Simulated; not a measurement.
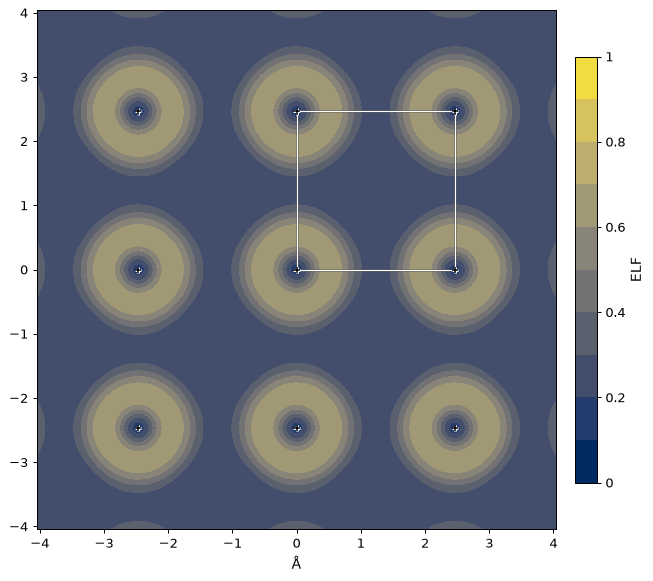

The ELF on a plane through atoms (crosses mark nuclei in the plane).

These are results of an electronic-structure code, DFT, LDA (PW92), plane waves (420 eV) with PAW, scalar-relativistic, not measurements.

Candidates:
A. Ru, a = 2.46 Å, b = 2.46 Å, c = 2.46 Å, α = 90.00°, β = 90.00°, γ = 90.00°. Space group Pm-3m; set up as Ru, simple cubic; a generated structure, not necessarily the stable one; a base cell at its own volume; computed without spin polarisation.
B. Sb, a = 3.00 Å, b = 3.00 Å, c = 3.00 Å, α = 90.00°, β = 90.00°, γ = 90.00°. Space group Pm-3m; set up as Sb, simple cubic; a generated structure, not necessarily the stable one; changed on purpose from its base cell (volume × 0.96); computed pressure about 3 GPa in this cell; computed without spin polarisation.
C. Ca, a = 3.23 Å, b = 3.23 Å, c = 3.23 Å, α = 90.00°, β = 90.00°, γ = 90.00°. Space group Pm-3m; set up as Ca, simple cubic; a generated structure, not necessarily the stable one; changed on purpose from its base cell (volume × 0.88).

Question: Which candidate gave the map?

Answer: Candidate A: Ru on the (100) plane of the conventional cell, which holds Ru. Ru–Ru (2.46 Å): the ELF is about 0.25 at the midpoint; no shared electron pair shows on this line.

Time and hardware: 3 timed runs behind this needed 1 to 1.2 s of wall time each, on 2 threads of Arm Neoverse V2 or Intel Xeon Platinum 8259CL (Skylake/Cascade Lake). The hosts were shared, so the times are rough. The program was a development build.
